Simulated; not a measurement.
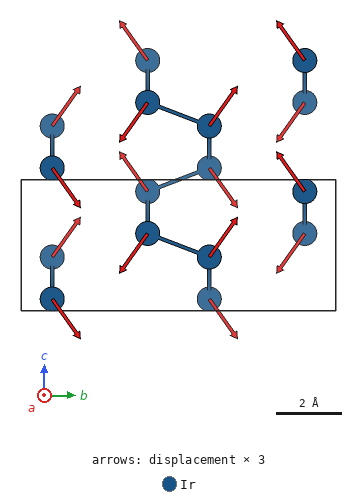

This is a relaxation of a crystal of Ir (built on the black phosphorus_64 type) (coarse preliminary run). The starting structure is drawn; red arrows show the displacements (the part carried along by the change of the cell is left out), magnified 3 times.

A ball-and-stick model of the conventional cell (2 times the calculation's cell), repeated 1 × 1 × 2 with one cell outlined, seen along the a axis. Lengths and directions refer to the drawn axes.

Case: black phosphorus type (Cmce, No. 64).

Level of theory: DFT PBE, scalar-relativistic, plane waves, PAW.

The input:
```yaml
crystal:
  lattice:
    - [1.5276580251, -4.8460450948, 0.0]
    - [1.5276580251, 4.8460450948, 0.0]
    - [0.0, 0.0, 4.0429861934]
  atoms:
    - { symbol: Ir, position: [0.098, 0.902, 0.91] }
    - { symbol: Ir, position: [0.598, 0.402, 0.59] }
    - { symbol: Ir, position: [0.902, 0.098, 0.09] }
    - { symbol: Ir, position: [0.402, 0.598, 0.41] }
basis:
  ecutwfc: 420
kpoints:
  mp_grid: { grid: [6, 6, 4] }
hamiltonian:
  xc: pbe
scf:
  occupations: { method: gaussian, width: 0.1 }
  lower_state_search: "off"
output:
  forces: true
  stress: true
  eigenvalues: true
relax:
  adjacent_minimum: "off"
  f_tol: 0.04
  max_steps: 70
  cell: { stress_tol: 0.4 }
```

Question: What did the optimiser do to the structure, and how much energy did it gain?

Answer: Over 8 accepted moves (10 points after the start) the energy falls by 20.928 eV per cell of the calculation. Largest force component: 18 eV/Å at the start, 0.00088 eV/Å at the end. The pressure goes from 208.22 to 0.02 GPa. The SCF was repeated twice at an unchanged geometry on a basis and grid sized afresh for the cell, which shifted the energy by 13.5 meV per cell of the calculation at most. The largest moves relative to the cell, 0.51 Å, are those of Ir1, Ir2, Ir3 and Ir4. Ir1 goes along [0 −1 3]. Cell: a 3.055 → 2.696 Å (−11.8 %), b 9.692 → 9.863 Å (+1.8 %), c 4.043 → 4.620 Å (+14.3 %). Volume +2.6 %. Among the contacts that change: Ir1–Ir2 2.002 → 2.675 Å, Ir1–Ir3 3.398 → 2.759 Å, Ir1–Ir3 (another image) 2.034 → 2.524 Å, Ir1–Ir2 (another image) 3.145 → 2.675 Å. New near contacts form: Ir1–Ir3 (3.40 → 2.76 Å), Ir2–Ir4 (3.40 → 2.76 Å). Bond angles that change, for instance: Ir2–Ir1–Ir2 99.5° → 60.5°, Ir2–Ir1–Ir3 103.4° → 90.0°. The space group (tolerance 0.01 Å) goes from Cmce (No. 64) to Fmmm (No. 69).

Limits of the set-up: the k-point mesh may be coarse for a cell with partly filled bands.

Cost: the PBE cell relaxation behind this (4 atoms in its input) took 46 s (wall time) on one thread (processor not recorded). The program was a development build.
